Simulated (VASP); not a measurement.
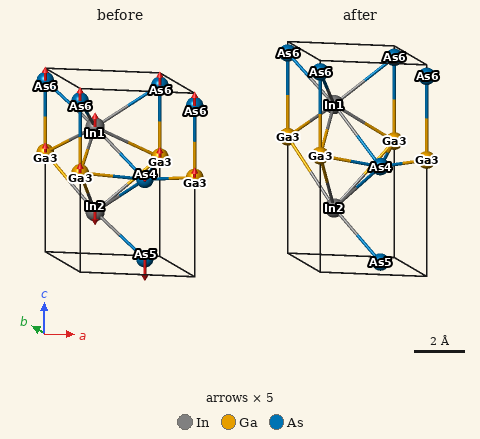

The structure of crystalline In$_{2}$GaAs$_{3}$ (a generated structure, set up in P3m1) before (left) and after (right) a relaxation, at one scale. The red arrows give the displacements (the part carried along by the change of the cell is left out), 5 times their true length.

The picture is a ball-and-stick view of the cell of the calculation, seen slightly off an axis.

The run lets cell and atoms move.

The calculation used Kohn-Sham DFT of a periodic cell, PBE, VASP PAW PBE potentials, recommended (VASP).

Input file:
```
SYSTEM = In2GaAs3
ALGO     = Fast           ! electronic algorithm
EDIFF    = 1E-4           ! SCF threshold, eV
EDIFFG   = -0.08          ! ionic threshold
ENCUT    = 520            ! plane-wave cutoff, eV
GGA      = PE             ! functional
IBRION   = 2              ! ionic algorithm
ISIF     = 3              ! what is computed and relaxed
ISMEAR   = 0              ! smearing method
LASPH    = .True.         ! aspherical terms in the spheres
LCHARG   = .False.        ! write CHGCAR
LREAL    = .False.        ! projectors in reciprocal space
LWAVE    = .False.        ! write WAVECAR
NELM     = 60             ! most SCF steps
NSW      = 24             ! ionic steps
PREC     = Normal         ! precision mode
SIGMA    = 0.15           ! smearing width, eV
```

Command:
```bash
cat potpaw_PBE.64/In_d/POTCAR potpaw_PBE.64/Ga_d/POTCAR potpaw_PBE.64/As/POTCAR > POTCAR
mpirun -np 1 vasp_std > vasp.out
```

Question: What changed between the two?

Answer: The relaxation stopped without meeting its thresholds, so the last structure isn't shown to be converged. Over 23 geometry steps the energy falls by 0.443 eV per cell of the calculation. The largest force component goes from 0.86 to 0.57 eV/Å. Pressure: −0.61 GPa at the start and 1.09 GPa at the end. The largest move relative to the cell is that of As5, 0.18 Å along −c. By element the largest moves are As 0.18 Å, In 0.12 Å, Ga 0.08 Å. The volume changes by −0.2 %, with a = b 4.716 → 4.388 Å (−7.0 %), c 7.498 → 8.644 Å (+15.3 %). Some distances before and after: As4–As5 3.242 → 3.898 Å, Ga3–As6 2.941 → 3.421 Å, As5–As6 2.868 → 2.638 Å, In2–Ga3 3.426 → 3.625 Å. Bond angles that change, for instance: As4–In2–As5 61.5° → 75.1°, Ga3–In1–As6 56.7° → 68.0°, In2–As4–In2 95.3° → 85.5°. The space group stays P3m1 (No. 156).

The PBE cell relaxation behind this (6 atoms in its input) lasted 6.5 min of wall time on one MPI rank of Intel Xeon Platinum 8488C (Sapphire Rapids). The host was shared, so the time is rough.
